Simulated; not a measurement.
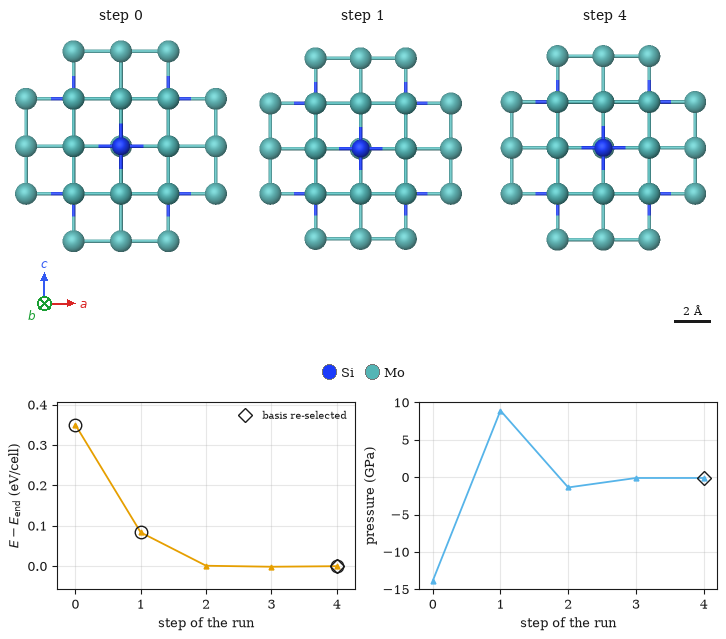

Frames of a relaxation of solid SiMo$_{3}$ (a generated structure, set up in Im-3m) (coarse preliminary run), marked on the history of the run. Style: ball-and-stick. Shown: the conventional cell (2 times the calculation's cell), along the b axis. Lengths and directions refer to the drawn axes.

Method: DFT PBE, scalar-relativistic, plane waves, PAW.

Input file:
```yaml
crystal:
  lattice:
    - [-2.67008699, 2.67008699, 2.67008699]
    - [2.67008699, -2.67008699, 2.67008699]
    - [2.67008699, 2.67008699, -2.67008699]
  atoms:
    - { symbol: Si, position: [0.0, 0.0, 0.0] }
    - { symbol: Mo, position: [0.0, 0.5, 0.5] }
    - { symbol: Mo, position: [0.5, 0.0, 0.5] }
    - { symbol: Mo, position: [0.5, 0.5, 0.0] }
basis:
  ecutwfc: 420
kpoints:
  mp_grid: { grid: [4, 4, 4] }
hamiltonian:
  xc: pbe
scf:
  occupations: { method: gaussian, width: 0.1 }
  lower_state_search: "off"
output:
  forces: true
  stress: true
  eigenvalues: true
relax:
  adjacent_minimum: "off"
  f_tol: 0.04
  max_steps: 70
  cell: { stress_tol: 0.4 }
```

Run as
```bash
dft run input.yaml --threads 1 --pin off --max-ram 2560MiB --backend cpu --events-out ev --progress --plain --runs-dir out
```

**Describe the path.**

No atom moves by more than 0.005 Å relative to the cell. Cell: a = b = c 5.340 → 5.162 Å (−3.3 %). Volume −9.7 %. Near-neighbour distances that change, for instance: Mo2–Mo3 2.670 → 2.581 Å, Si1–Mo2 2.670 → 2.581 Å. The space group stays Im-3m (No. 229). The energy falls by 0.350 eV per cell of the calculation in 3 accepted moves (4 points after the start). All forces vanish by symmetry, so only the cell relaxes. Pressure: −13.88 GPa at the start and −0.10 GPa at the end. The SCF was repeated once at an unchanged geometry on a basis and grid sized afresh for the cell, which shifted the energy by 1.4 meV per cell of the calculation at most. The run took 6.8 s on 1 thread of Arm Neoverse V1, with other jobs on the host, peak memory 0.32 GiB. From step 0 to 1: volume −13.9 %, energy −0.267 eV per cell of the calculation. From step 1 to 4: volume +5.0 %, energy −83.7 meV per cell of the calculation.
